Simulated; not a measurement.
System: F, space group Fd-3m (No. 227) (one of a set of cubic test structures, which need not be the stable phase).

How it was computed, with a development build: equation of state of a cubic crystal from periodic Kohn-Sham density functional theory without spin, third-order Birch-Murnaghan fit to the free energies; pressure corrected for the finite basis. Level: PBE.

structure type diamond; atoms in cell 2; space group number 227; lattice centring face-centred primitive; k mesh 38×38×38; occupation method Fermi–Dirac; occupation width 0.06123 eV; wave cutoff 420 eV; datasets soft-1 PAW; density tolerance 1e−07 eV; bands 11; density cutoff ratio 4; search for lower states default.

Predict the energy above the lowest point against volume. The volume takes the values 13.63, 13.92, 14.21, 14.50, 14.79, 15.08, 15.37 Å³/atom.

A third-order Birch–Murnaghan fit gives V0 = 14.51 Å³/atom, B0 = 38.2 GPa and B′ = 5.3. The energy above the lowest point is 7.30 meV/atom at volume 13.63 Å³/atom and 5.35 meV/atom at 15.37 Å³/atom; the lowest computed point is at volume 14.50 Å³/atom (0.00 meV/atom), in a single well.

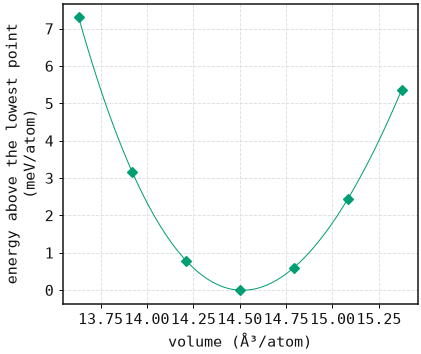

Limits of the calculation: cubic model structure, not the ambient form; no spin polarisation, a magnetic state may lie lower.
